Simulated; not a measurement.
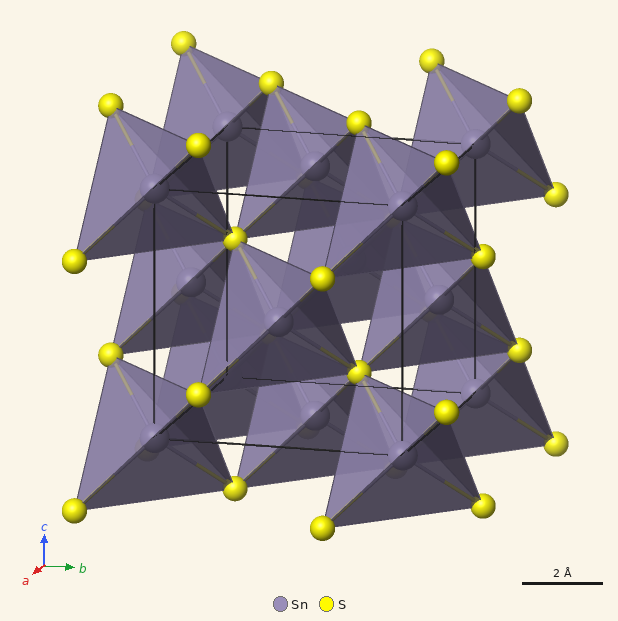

View slightly off an axis, drawn as a polyhedral model. The drawn cell (a repeat of the simulation cell) is outlined; an atom on or near a face, edge or corner is repeated at each equivalent position. Some neighbours outside the box are added.

SnS, a = 6.480 Å, b = 6.480 Å, c = 6.480 Å, α = 90.00°, β = 90.00°, γ = 90.76°. Strictly the space group is Imm2 (No. 44, within 0.01 Å). It is a distorted form of a face-centred cubic structure, space group F-43m (No. 216) within 0.25 Å: zinc blende (sphalerite type). It goes back to a structure type filled with these elements by a generator (whether the compound takes this form wasn't checked). The cell was then strained or its atoms displaced on purpose. A calculation with the program used it as input.

This one geometry was computed with an electronic-structure code (DFT, plane waves, PAW) at three levels of theory: r2SCAN, HSE06 and PBE. It was relaxed with r2SCAN and then strained.

### How does the band gap change with the level of theory?

PBE: a gap of 0.10 eV, indirect; r2SCAN: a gap of 0.14 eV, indirect; HSE06: a gap of 0.47 eV, indirect.

### Collect the results in a table.

| level | cutoff (eV) | k-mesh of the run's cell | gap (eV) | pressure (GPa) |
| --- | --- | --- | --- | --- |
| r2SCAN | 500 | 8×8×8 | 0.14 | 0.0 |
| HSE06 | 420 | 6×6×6 | 0.47 | 0.2 |
| PBE | 420 | 8×8×8 | 0.10 | 0.8 |

Gaps are taken on the k-mesh, the band path or extra points of each run.

Wall times with 2 atoms in the input: PBE single point, 3.1 s; r2SCAN single point, 8 s; HSE06 single point, 54 s. They ran on 4 threads (processor not recorded). Each time covers all that its run computed. The program was a development build.
